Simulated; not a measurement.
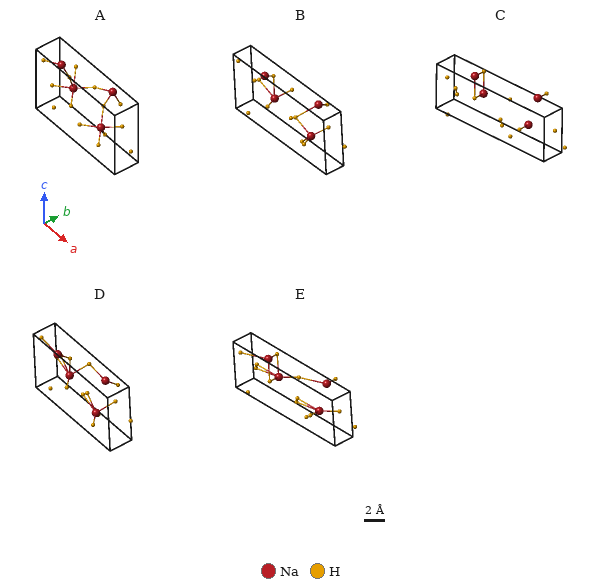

5 geometries from one relaxation of solid NaH₃ (a generated structure, set up in Cc), in shuffled order. The picture is a ball-and-stick view of the conventional cell (2 times the calculation's cell), seen slightly off an axis. Lengths and directions refer to the drawn axes.

Method: DFT PBE, scalar-relativistic, plane waves, PAW. Settings: plane-wave cutoff 420 eV; k-point mesh 8 × 8 × 8; occupations gaussian; smearing width 0.1 eV; no spin polarisation; cell and atoms relaxed; force threshold 0.01 eV/Å; at most 80 steps.

Put them in the order of the run, from the start to the converged end.

Answer. A, D, B, E, C. They are steps 0, 9, 15, 25, 55, at +10.872 eV per cell of the calculation, +2.508 eV per cell of the calculation, +0.504 eV per cell of the calculation, +96.7 meV per cell of the calculation relative to the last. Over 46 accepted moves (55 points after the start) the energy falls by 10.872 eV per cell of the calculation. Largest force component: 0.36 eV/Å at the start, 0.0069 eV/Å at the end. Pressure: −0.33 GPa at the start and 0.00 GPa at the end. The line search rejected the trial steps at points 17, 24, 29, 44, 51 of the run, counted from 0. The SCF was repeated 4 times at an unchanged geometry on a basis and grid sized afresh for the cell, which shifted the energy by 26.0 meV per cell of the calculation at most. The largest moves relative to the cell, 2.41 Å, are those of H atoms. By element the largest moves are H 2.41 Å, Na 0.76 Å. The volume changes by −21.8 %, with a 10.516 → 12.577 Å (+19.6 %), b 6.072 → 4.588 Å (−24.4 %), c 6.072 → 4.561 Å (−24.9 %), β 125.3° → 109.8°. Some distances before and after: H–Na 5.002 → 2.296 Å, H–Na 4.877 → 2.283 Å, H–H 3.063 → 0.753 Å, H–Na 2.069 → 4.354 Å. New near contacts form: H–H (3.06 → 0.75 Å), H–Na (4.88 → 2.28 Å), H–Na (5.00 → 2.30 Å). Near contacts open: H–Na (2.07 → 4.35 Å), H–Na (2.19 → 2.98 Å), H–Na (2.19 → 2.99 Å). Among the angles between lasting bonds that change: Na–H–Na 162.8° → 90.1°. The space group, which depends on the tolerance, stays Cc (No. 9).

Time and hardware: the PBE cell relaxation behind this (8 atoms in its input) took 34 min (wall time) on one thread of Intel Xeon Platinum 8259CL (Skylake/Cascade Lake), with a peak memory of 0.89 GiB. Launch command: `dft run input.yaml --threads 1 --pin off --max-ram 2560MiB --backend cpu --events-out ev --progress --plain --runs-dir out`. The host was shared, so the time is rough. The program was a development build.
